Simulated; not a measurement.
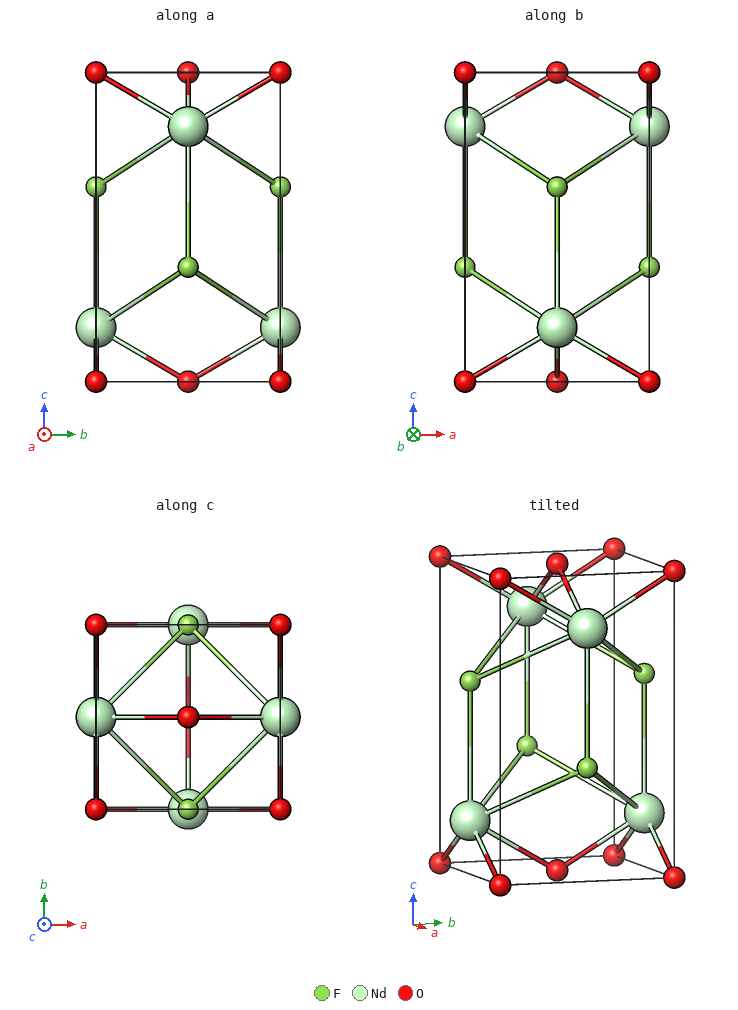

The figure gives a ball-and-stick picture of the atoms, viewed along the a axis, along the b axis, along the c axis and slightly off an axis. Atoms at the boundary of the conventional unit cell (the box) are drawn once for each face, edge or corner they touch.

Lattice parameters: a = 3.683 Å, b = 3.683 Å, c = 6.177 Å, α = 90.00°, β = 90.00°, γ = 90.00°.

Q: Record the structure as a table of Wyckoff sites, with free fractional coordinates to two decimals.

A: Space group P4/nmm:1 (No. 129).
| atom | site | x | y | z |
| --- | --- | --- | --- | --- |
| F | 2c | 0.50 | 0.00 | 0.63 |
| Nd | 2c | 0.50 | 0.00 | 0.17 |
| O | 2a | 0.50 | 0.50 | 0.00 |

Note that this is a generated cell, made by putting these elements into a known structure type (the compound may or may not exist in this form), and that it hasn't been relaxed. It was run through an electronic-structure code as a DFT input.

At this level of theory the cell isn't at rest (compressed, at 28 GPa), so its distances can differ from those at equilibrium, the more so the softer the solid.

Cost: the run behind this (6 atoms in its input) needed 4.3 min on one thread (processor not recorded). The program was a development build.
